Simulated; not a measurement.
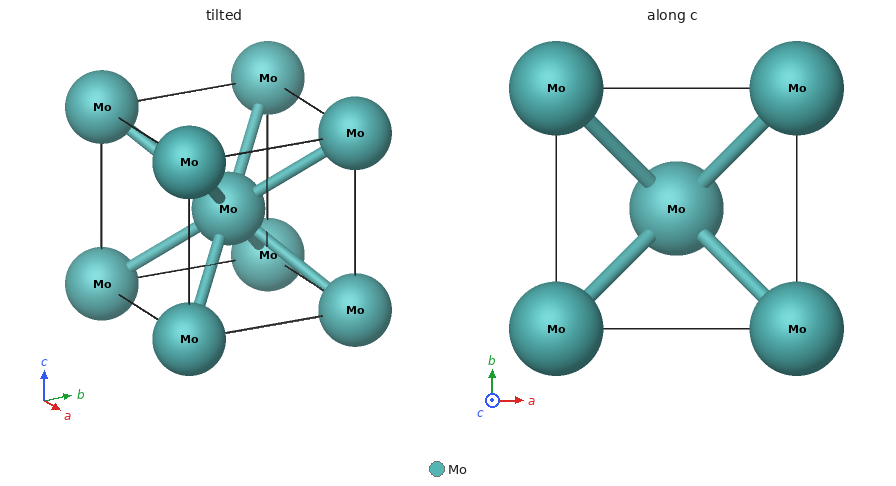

Ball-and-stick drawing of the structure, looking slightly off an axis and along the c axis. Lines trace the edges of the conventional unit cell.

Mo, body-centred cubic (W type), space group Im-3m (No. 229), a = 3.161 Å, b = 3.161 Å, c = 3.161 Å, α = 90.00°, β = 90.00°, γ = 90.00°. It goes back to a structure as deposited in the Crystallography Open Database. Earlier steps of the study, as a rule a relaxation of our own, may have changed the cell and positions, so they can lie some per cent off the listed ones. A calculation with the program used it as input.

This one geometry was computed with an electronic-structure code (DFT, plane waves, PAW) at three levels of theory: PBE, r2SCAN and PBEsol.

### Which level gives the highest pressure at this volume, and what does that say about its equilibrium volume?

Highest: PBE (0.0 GPa), which points to the largest equilibrium volume. Lowest, with the smallest volume: PBEsol (-7.8 GPa). Levels within 0.5 GPa of each other can't be told apart.

### How does the band gap change with the level of theory?

All levels give a metal.

### Collect the results in a table.

| level | cutoff (eV) | k-mesh of the run's cell | gap (eV) | pressure (GPa) |
| --- | --- | --- | --- | --- |
| PBE | 420 | 24×24×24 | metal | 0.0 |
| r2SCAN | 500 | 24×24×24 | metal | -2.5 |
| PBEsol | 420 | 24×24×24 | metal | -7.8 |

Gaps are taken on the k-mesh or band path of each run.

Wall times: PBEsol single point, 35 s; PBE single point, 38 s; r2SCAN single point, 55 s. They ran on one thread of Intel Xeon at 2.5 GHz (Skylake/Cascade Lake). Launch command: `dft run input.yaml --threads 1 --pin off --max-ram 2560MiB --backend cpu --events-out ev --progress --plain --runs-dir out`. This isn't a like-for-like benchmark. The hosts were shared, and the program was a development build.
